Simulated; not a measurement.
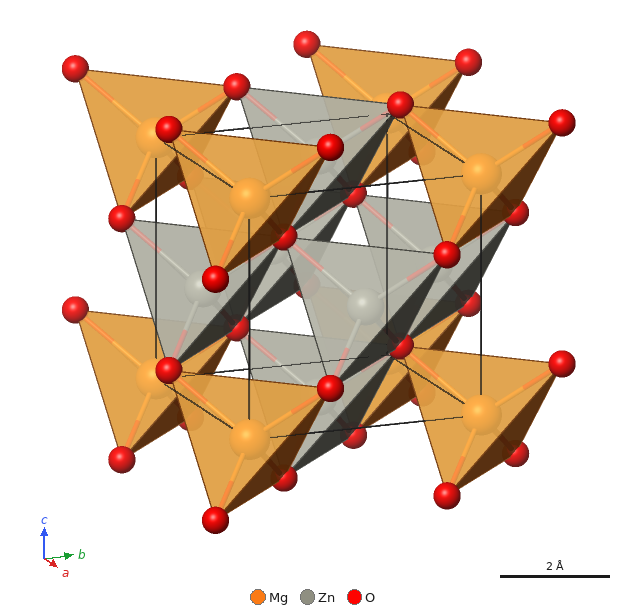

Polyhedral drawing of the structure, looking slightly off an axis. Lines trace the edges of the conventional unit cell. A few atoms beyond the faces are included.

MgZn3O4, space group P-43m (No. 215), a = 4.613 Å, b = 4.613 Å, c = 4.613 Å, α = 90.00°, β = 90.00°, γ = 90.00°. The initial geometry was a structure type filled with these elements by a generator (whether the compound takes this form wasn't checked). Earlier steps of the study, as a rule a relaxation of our own, may have changed the cell and positions, so they can lie some per cent off the listed ones. A calculation with the program used it as input.

This one geometry was computed with an electronic-structure code (DFT, plane waves, PAW) at three levels of theory: LDA, PBE and r2SCAN.

### Which level gives the highest pressure at this volume, and what does that say about its equilibrium volume?

Highest: PBE (0.0 GPa), which points to the largest equilibrium volume. Lowest, with the smallest volume: LDA (-10.2 GPa). Levels within 0.5 GPa of each other can't be told apart.

### How does the band gap change with the level of theory?

LDA: a gap of 1.22 eV, direct; PBE: a gap of 1.29 eV, direct; r2SCAN: a gap of 1.75 eV, direct.

### Collect the results in a table.

| level | cutoff (eV) | k-mesh of the run's cell | gap (eV) | pressure (GPa) |
| --- | --- | --- | --- | --- |
| LDA | 420 | 6×6×6 | 1.22 | -10.2 |
| PBE | 420 | 6×6×6 | 1.29 | 0.0 |
| r2SCAN | 500 | 6×6×6 | 1.75 | -5.2 |

Gaps are taken on the k-mesh or band path of each run.

Wall-clock times with 8 atoms in the input: LDA single point, 3.9 min; PBE single point, 4 min; r2SCAN single point, 5.4 min. They ran on one thread of Intel Xeon at 2.5 GHz (Skylake/Cascade Lake). Launch command: `dft run input.yaml --threads 1 --pin off --max-ram 2560MiB --backend cpu --events-out ev --progress --plain --runs-dir out`. Each time covers all that its run computed. The hosts were shared with other jobs. The program was a development build.
